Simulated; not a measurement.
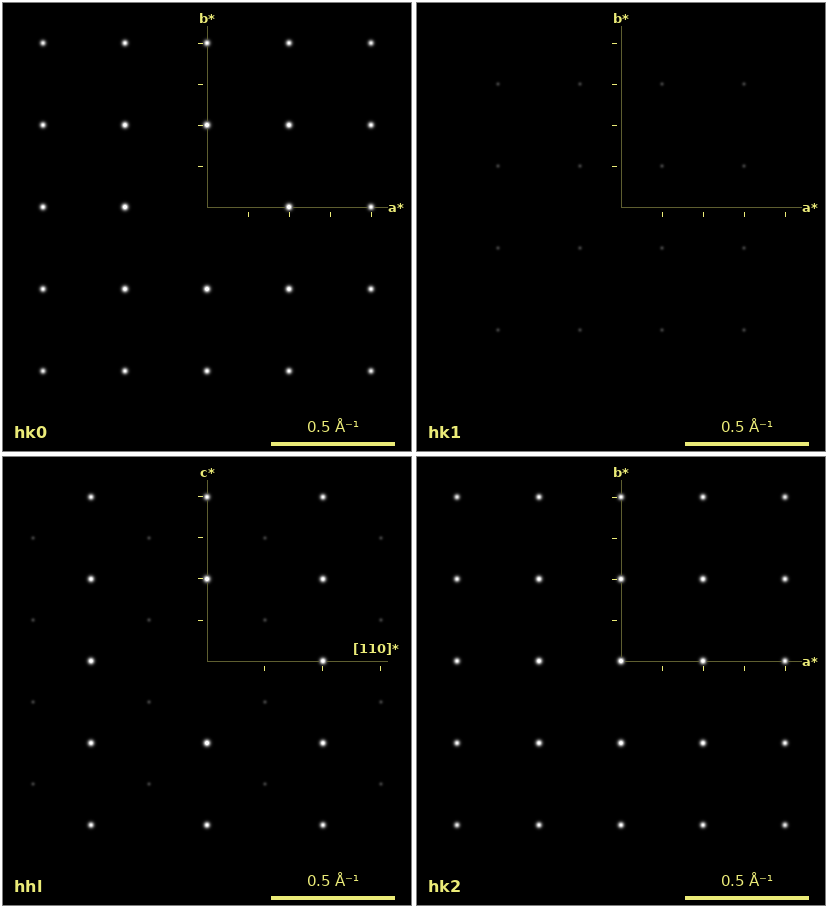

Simulated precession-type sections (X-rays; kinematic intensities, B = 0.5 Å²). The ticks mark integer indices of the conventional cell.

The compound is CdTe. Structure: the input geometry of an electronic-structure calculation (not necessarily at equilibrium).

> What cell do the layers give?

a* = 0.167, b* = 0.167, c* = 0.167 Å⁻¹; the cell is cubic with a = 6.00 Å.

> List the systematic absences.

Reflections are present only under these conditions. hkl: h + k = 2n, h + l = 2n; hk0: h = 2n, k = 2n; hhl: h + l = 2n; h00: h = 2n. The lattice is face-centred (F).

> Which space groups fit?

The intensities have Laue symmetry m-3m (the hk0 layer shows 4mm, hk1 shows 4mm). With these conditions the candidates are F432 (No. 209), F-43m (No. 216), Fm-3m (No. 225). Diffraction geometry alone does not choose among them; the structure has Fm-3m.

Timing: the PBEsol single point behind this (2 atoms in its input) took 3.4 s on 4 threads (processor not recorded). The program was a development build.
